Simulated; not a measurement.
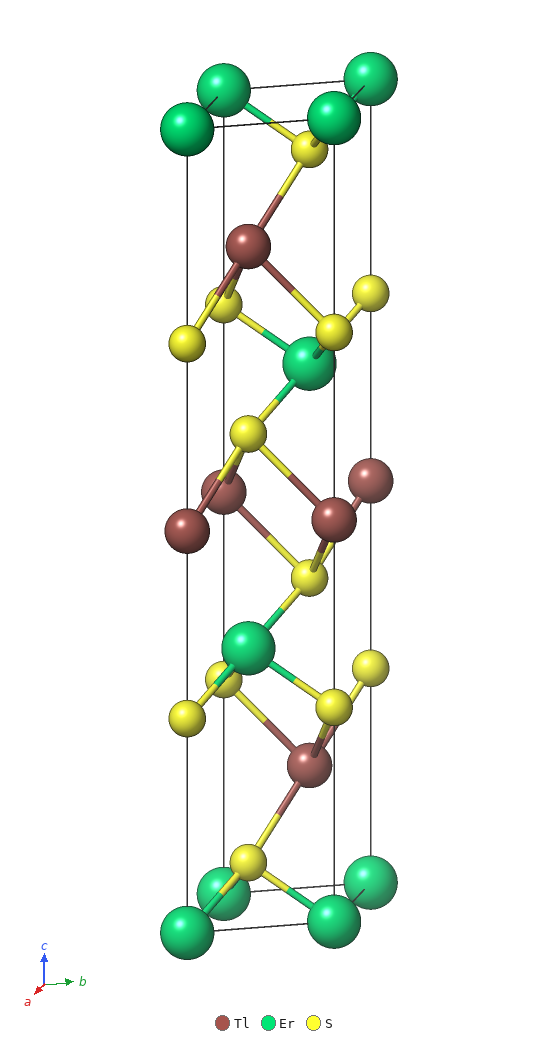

We look at a ball-and-stick model of the crystal slightly off an axis. Atoms at the boundary of the conventional unit cell (the box) are drawn once for each face, edge or corner they touch.

Cell dimensions are a = 4.014 Å, b = 4.014 Å, c = 21.856 Å, α = 90.00°, β = 90.00°, γ = 120.00°.

Q: What composition does the cell have?

A: ErTlS2. The cell holds 3 Er, 3 Tl, 6 S, counting shared atoms by their share.

Q: What kind of lattice is this?

A: Rhombohedral (trigonal R) lattice; the crystal system is trigonal.

Q: How far does the bonding extend?

A: The bonds build a three-dimensional framework.

Provenance: a structure type known for this compound. Earlier steps of the study, as a rule a relaxation of our own, may have changed the cell and positions, so they can lie some per cent off the listed ones. The program was used for an electronic-structure calculation on it.

At this level of theory the run's own cell isn't at rest (force components up to 0.6 eV/Å), so its distances can differ from those at equilibrium, the more so the softer the solid.

Cost: the PBE+U single point behind this (4 atoms in its input) needed 11 s on 4 threads of Arm Neoverse V1, with a peak memory of 0.67 GiB. Launch command: `dft run input.yaml --threads 4 --pin off --max-ram 9216MiB --backend cpu --events-out ev --progress --plain --runs-dir out`. The host was shared, and the program was a development build.
